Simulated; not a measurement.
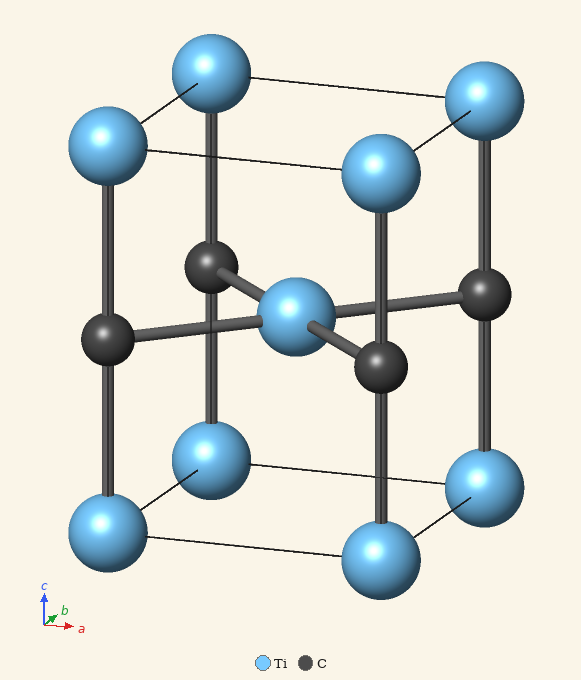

Ball-and-stick drawing of the structure, looking slightly off an axis. The conventional unit cell is outlined; an atom on or near a face, edge or corner is repeated at each equivalent position. Cell: a = 3.06 Å, b = 3.06 Å, c = 4.20 Å, α = 90.00°, β = 90.00°, γ = 90.00°.

The initial geometry was a structure type filled with these elements by a generator (whether the compound takes this form wasn't checked). Earlier steps of the study may have refined or changed the cell and positions. A calculation with the program used it as input.

**Characterise what is shown.**

The structure is one of Ti2C. Space group P4/mmm (No. 123), lattice primitive tetragonal. The cell has 3 atoms, namely 2 Ti, 1 C. About every C there are six Ti in an octahedral arrangement at about 2.1 to 2.2 Å. Ti takes two kinds of site: 1a with two C in a linear arrangement at about 2.1 Å; 1d with four C in a square planar arrangement at about 2.2 Å. Not all metal-metal contacts are counted. The bonds build a three-dimensional framework.

Setup: DFT PBE, scalar-relativistic, plane waves, PAW; a plane-wave cutoff of 420 eV, Brillouin-zone sampling on a 16×16×12 mesh, Gaussian smearing of 0.1 eV, no spin polarisation.

**What is the band gap, if any?**

A metal: bands cross the Fermi level.

**What net charge does each kind of atom have (Bader)?**

Ti +0.71 to +1.33 e; C -2.04 e.

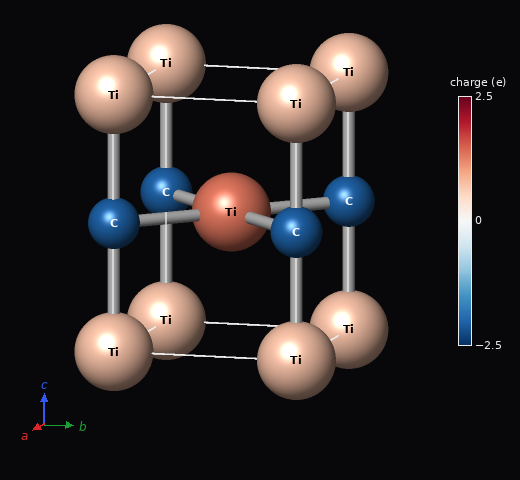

The atoms coloured by those charges. The run's cell of 3 atoms is drawn.

**Are forces and stress small enough to call this relaxed?**

Yes. All forces vanish to within 0.01 eV/Å. The pressure is 0.0 GPa, close to zero.

Run time: the PBE single point behind this (3 atoms in its input) needed 41 s on one thread of Arm Neoverse V2, with a peak memory of 0.53 GiB. Launch command: `dft run input.yaml --threads 1 --pin off --max-ram 2048MiB --backend cpu --events-out ev --progress --plain --runs-dir out`. The host was shared with other jobs. The program was a development build.
